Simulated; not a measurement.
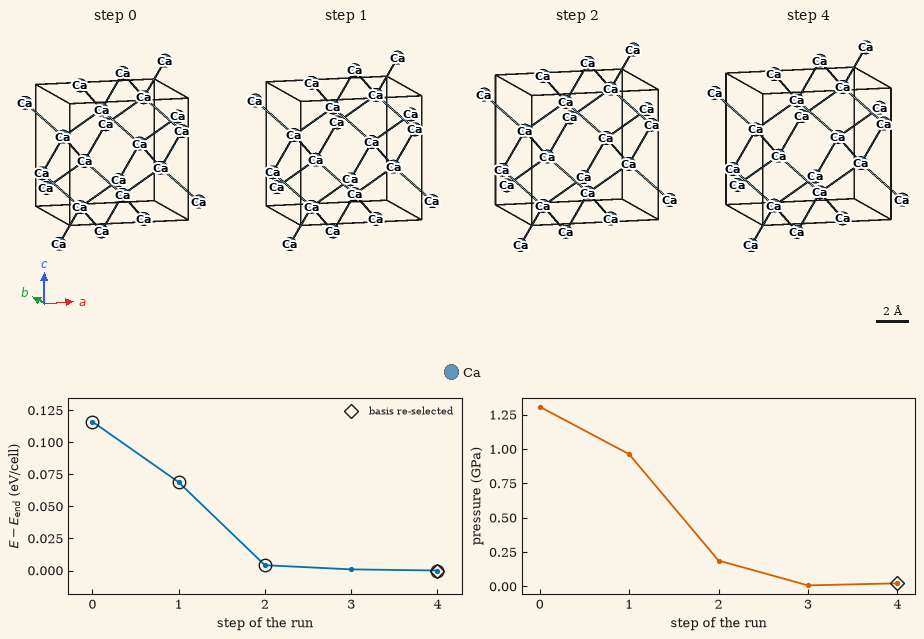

Frames of a relaxation of crystalline Ca (a generated structure, set up in Fd-3m), marked on the history of the run. Style: ball-and-stick. Shown: the conventional cell (4 times the calculation's cell), slightly off an axis. Lengths and directions refer to the drawn axes.

Phase: diamond.

Computed with an electronic-structure code, DFT, PBEsol, plane waves (420 eV) with PAW, scalar-relativistic. Settings: plane-wave cutoff 420 eV; k-point mesh 7 × 7 × 7; occupations fermi dirac; smearing width 0.1 eV; no spin polarisation; cell and atoms relaxed; force threshold 0.01 eV/Å; at most 60 steps.

What happens along the run?

After 3 accepted moves (4 points after the start) the energy has fallen by 0.116 eV per cell of the calculation. All forces vanish by symmetry, so only the cell relaxes. Pressure: 1.31 GPa at the start and 0.02 GPa at the end. The SCF was repeated once at an unchanged geometry on a basis and grid sized afresh for the cell, which shifted the energy by 0.9 meV per cell of the calculation at most. No atom moves by more than 0.005 Å relative to the cell. The volume changes by +26.2 %, with a = b = c 7.782 → 8.410 Å (+8.1 %). Some distances before and after: Ca–Ca 3.370 → 3.642 Å. The space group stays Fd-3m (No. 227). The program noted that a PAW file was made for another functional than the run's. The run took 5.9 s on 2 threads of Arm Neoverse V1, on a shared host, peak memory 0.37 GiB. Energy changes below include the shifts from bases selected anew. From step 0 to 1: volume +5.7 %, energy −47.3 meV per cell of the calculation. From step 1 to 2: volume +15.1 %, energy −64.8 meV per cell of the calculation. From step 2 to 4: volume +3.8 %, energy −4.1 meV per cell of the calculation.
